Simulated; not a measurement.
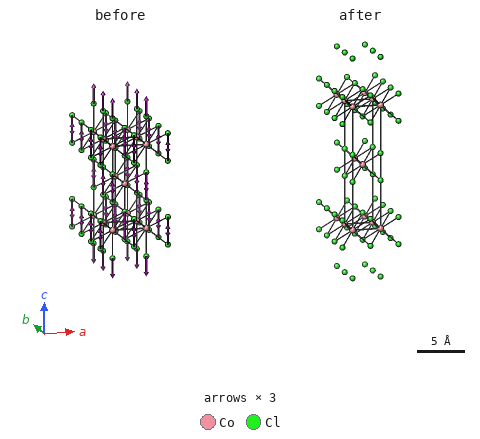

The structure of a crystal of CoCl2 (built on the MoSi2 (C11b)_139 type) (coarse preliminary run) before (left) and after (right) a relaxation, at one scale. The purple arrows give the displacements (the part carried along by the change of the cell is left out), 3 times their true length.

The picture is a ball-and-stick view of the conventional cell (2 times the calculation's cell), repeated 1 × 2 × 1 with one cell outlined, seen slightly off an axis. Lengths and directions refer to the drawn axes.

Case: MoSi2 (C11b) type (I4/mmm, No. 139).

The calculation used an electronic-structure code, DFT PBE, scalar-relativistic, plane waves, PAW.

Input file:
```yaml
crystal:
  lattice:
    - [-1.8634966903, 1.8634966903, 4.5713903185]
    - [1.8634966903, -1.8634966903, 4.5713903185]
    - [1.8634966903, 1.8634966903, -4.5713903185]
  atoms:
    - { symbol: Co, position: [0.0, 0.0, 0.0], spin: 2.81 }
    - { symbol: Cl, position: [0.665, 0.665, 0.0], spin: 0.24 }
    - { symbol: Cl, position: [0.335, 0.335, 0.0], spin: 0.24 }
basis:
  ecutwfc: 420
kpoints:
  mp_grid: { grid: [6, 6, 6] }
hamiltonian:
  xc: pbe
scf:
  occupations: { method: gaussian, width: 0.1 }
  lower_state_search: "off"
output:
  forces: true
  stress: true
  eigenvalues: true
  populations: true
magnetization:
  spin_polarized: true
relax:
  adjacent_minimum: "off"
  f_tol: 0.04
  max_steps: 70
  cell: { stress_tol: 0.4 }
```

Launched with:
```bash
dft run input.yaml --threads 1 --pin off --max-ram 2560MiB --backend cpu --events-out ev --progress --plain --runs-dir out
```

### What changed between the two?

The largest moves relative to the cell, 0.74 Å, are those of Cl2 and Cl3. Cl2 goes along −c. Co stays in place. Cell: a = b 3.727 → 3.099 Å (−16.8 %), c 9.143 → 13.474 Å (+47.4 %). Volume +1.9 %. Near-neighbour distances that change, for instance: Co1–Cl2 3.063 → 5.255 Å, Co1–Cl2 (another image) 3.037 → 2.646 Å. The space group stays I4/mmm (No. 139). The energy falls by 605 meV per atom in 13 accepted moves (16 points after the start). Largest force component: 1.2 eV/Å at the start, 0.024 eV/Å at the end. The pressure goes from −5.67 to −0.03 GPa. The SCF was repeated 3 times at an unchanged geometry on a basis and grid sized afresh for the cell, which shifted the energy by 22.2 meV per atom at most.

The PBE cell relaxation behind this (3 atoms in its input) took 87 s of wall time on one thread of Intel Xeon Platinum 8488C (Sapphire Rapids), with a peak memory of 0.41 GiB. The host was shared, and the program was a development build.
